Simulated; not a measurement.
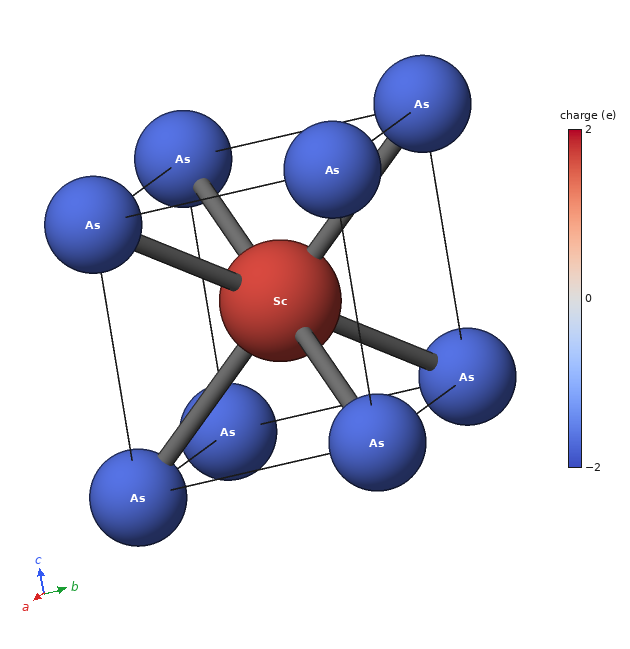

Crystal structure, ball-and-stick style, seen slightly off an axis. One simulation cell is framed, with atoms on its boundary repeated. The atoms of this ScAs cell are coloured by their Bader charge.

Computational set-up: DFT r2SCAN, scalar-relativistic, plane waves, PAW, cutoff 500 eV, a 10×10×10 sampling of the Brillouin zone, Gaussian smearing of 0.05 eV, no spin polarisation.

**Describe the charge distribution among the elements.**

Most positive: Sc; most negative: As. Charges: about Sc +1.7 e; As -1.7 e.

The cell started as a structure type known for this compound. Earlier steps of the study may have refined or changed the cell and positions. The program was used for an electronic-structure calculation on it.

Timing: the r2SCAN single point behind this (2 atoms in its input) took 19 s on 2 threads (processor not recorded). The program was a development build.
